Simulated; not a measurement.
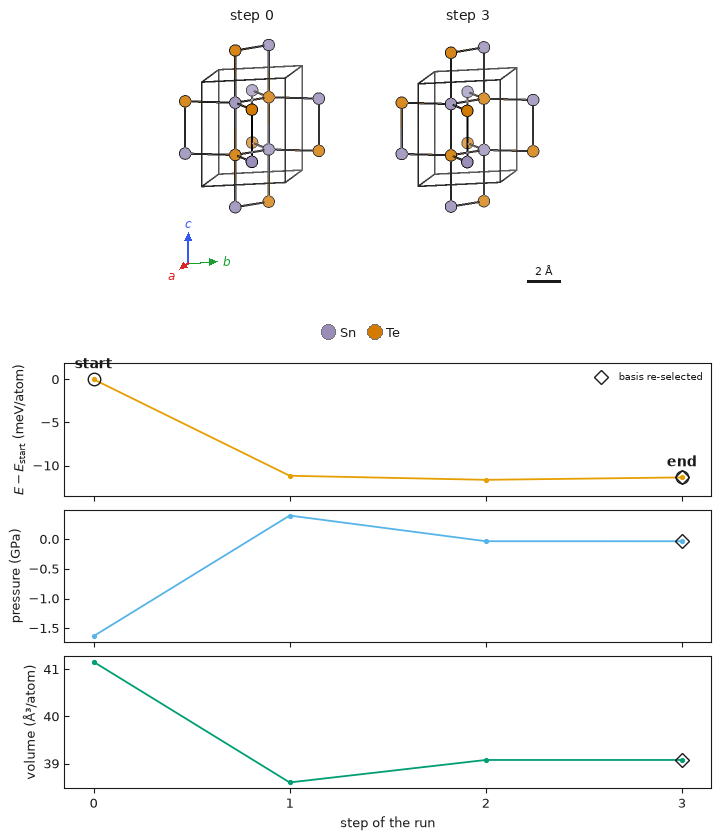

First and last geometry of a relaxation of solid SnTe (built on the h-MgO (five-fold) type), with the history of the run. Style: ball-and-stick. Shown: the cell of the calculation, slightly off an axis.

Method: DFT, PBEsol, plane waves, PAW.

Input
```yaml
crystal:
  lattice:
    - [5.4194977401, 0.0, 0.0]
    - [-2.70974887, 4.6934227187, 0.0]
    - [0.0, 0.0, 6.4723229111]
  atoms:
    - { symbol: Sn, position: [0.3333333333, 0.6666666667, 0.25] }
    - { symbol: Sn, position: [0.6666666667, 0.3333333333, 0.75] }
    - { symbol: Te, position: [0.6666666667, 0.3333333333, 0.25] }
    - { symbol: Te, position: [0.3333333333, 0.6666666667, 0.75] }
kpoints:
  mp_grid: { grid: [6, 6, 4] }
hamiltonian:
  xc: pbesol
scf:
  occupations: { method: fermi_dirac, width: 0.02 }
relax:
  f_tol: 0.005
  cell: {}
```

Question: Read the history and describe the run.

Answer: It converged. The atoms keep their places relative to the cell (all moves are under 0.005 Å). The volume changes by −5.1 %, with a = b 5.419 → 5.330 Å (−1.7 %), c 6.472 → 6.353 Å (−1.8 %). Near-neighbour distances that change, for instance: Sn1–Te4 3.236 → 3.177 Å, Sn1–Te3 3.129 → 3.077 Å. The space group stays P6_3/mmc (No. 194). After 2 accepted moves (3 points after the start) the energy has fallen by 11.4 meV per atom. All forces vanish by symmetry, so only the cell relaxes. The pressure goes from −1.63 to −0.04 GPa. At 1 point the geometry stayed and the basis and grid were re-selected for the new cell (energy shift of 0.3 meV per atom at most each time).

Time and hardware: the PBEsol relaxation behind this (4 atoms in its input) took 12 s (wall time) on 2 threads (processor not recorded). The program was a development build.
